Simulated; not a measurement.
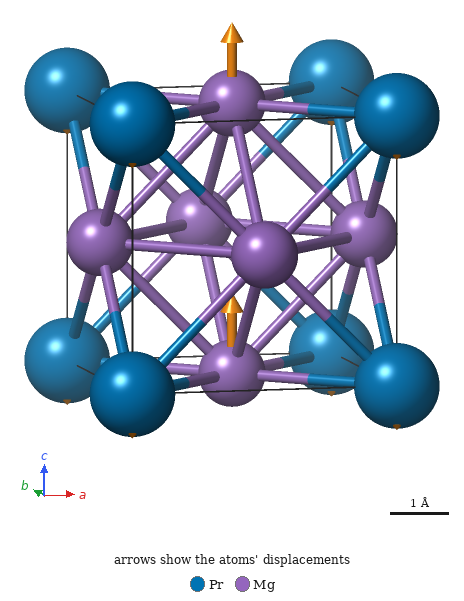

The lowest optical mode of a crystal of PrMg₃ (a generated structure), space group Pm-3m (No. 221), at the zone centre. The orange arrows give the relative displacements of the atoms. A ball-and-stick model of the cell of the calculation, seen slightly off an axis.

The calculation used DFT PBE, scalar-relativistic, plane waves, PAW.

The input:
```yaml
crystal:
  lattice:
    - [4.7564053647, 0.0, 0.0]
    - [0.0, 4.7564053647, 0.0]
    - [0.0, 0.0, 4.7564053647]
  atoms:
    - { symbol: Pr, position: [0.0, 0.0, 0.0] }
    - { symbol: Mg, position: [0.5, 0.5, 0.0] }
    - { symbol: Mg, position: [0.5, 0.0, 0.5] }
    - { symbol: Mg, position: [0.0, 0.5, 0.5] }
basis:
  ecutwfc: 420
kpoints:
  mp_grid: { grid: [10, 10, 10] }
hamiltonian:
  xc: pbe
scf:
  occupations: { method: fermi_dirac, width: 0.15 }
output:
  eigenvalues: true
phonons:
  method: dfpt
  eigenvectors: true
  qmesh: [2, 2, 2]
  temperatures: { t_max: 1000, t_step: 100 }
  qpath:
    path:
      - [[0.0, 0.0, 0.0], [0.0, 0.5, 0.0], [0.5, 0.5, 0.0], [0.0, 0.0, 0.0], [0.5, 0.5, 0.5], [0.0, 0.5, 0.0]]
      - [[0.5, 0.5, 0.5], [0.5, 0.5, 0.0]]
    npoints: 8
```

Launched with:
```bash
dft run input.yaml --threads 1 --pin off --max-ram 3072MiB --backend cpu --events-out ev --progress --plain --runs-dir out
```

The frequencies depend somewhat on the k-mesh and the smearing.

**Is the structure stable against all modes at this point?**

Yes: this softest mode has a real frequency, and so have all others here. That speaks for this wave vector alone: the rest of the zone isn't judged here. This is the T₁u mode (triply degenerate; one member of the set is drawn) at 132 cm⁻¹, the lowest optical level, infrared-active by symmetry. All motion is along c; the kinetic energy is shared as Mg 83 %, Pr 17 %. In this calculation the crystal has no gap, so free carriers would screen its infrared response.

Limits of the set-up: 4f states are treated without a Hubbard U.

The PBE phonon run behind this took 14 min of wall time on one thread of Intel Xeon Platinum 8375C (Ice Lake), with a peak memory of 1.8 GiB. The host was shared, and the program was a development build.
